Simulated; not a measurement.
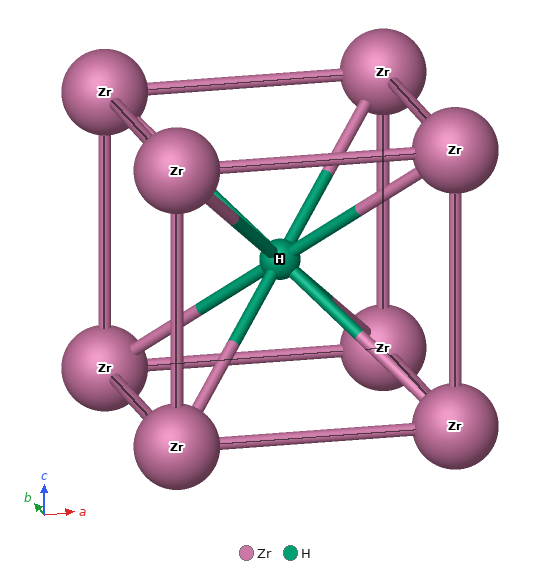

A ball-and-stick rendering, viewed slightly off an axis. The edges of the conventional unit cell are marked. Cell: a = 2.92 Å, b = 2.92 Å, c = 2.92 Å, α = 90.00°, β = 90.00°, γ = 90.00°.

Its origin is a structure type filled with these elements by a generator (whether the compound takes this form wasn't checked). Earlier steps of the study may have refined or changed the cell and positions. It went into a calculation with the program.

**What is this?**

The solid is ZrH. It belongs to space group Pm-3m (No. 221) and has a primitive cubic lattice. Prototype: caesium chloride (CsCl, B2) type. The cell comprises 1 formula unit: 1 Zr, 1 H. Each Zr atom is coordinated by eight H and six Zr (about 2.5 Å to H, 2.9 Å to Zr). Each H is bonded to eight Zr in a cubic arrangement at about 2.5 Å. The bonds build a three-dimensional framework.

Setup: DFT PBE, scalar-relativistic, plane waves, PAW; a cutoff energy of 420 eV, k-grid 18×18×18, Gaussian smearing of 0.1 eV, no spin polarisation.

**Metal or not?**

No gap: in this calculation bands cross the Fermi level.

**State the Bader charges by element.**

Zr +0.63 e; H -0.63 e.

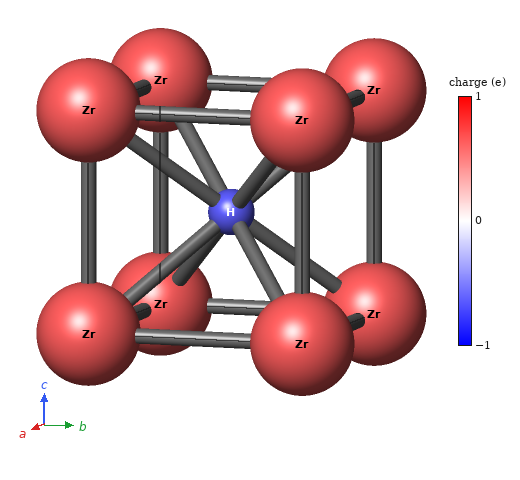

The atoms coloured by those charges. The run's cell of 2 atoms is drawn.

**Can this geometry be taken as optimised?**

Yes. All forces vanish to within 0.01 eV/Å. The pressure is 0.0 GPa, close to zero.

Cost: the PBE single point behind this (2 atoms in its input) took 11 s on one thread of Arm Neoverse V2, with a peak memory of 0.34 GiB. Launch command: `dft run input.yaml --threads 1 --pin off --max-ram 2560MiB --backend cpu --events-out ev --progress --plain --runs-dir out`. The host was shared, and the program was a development build.
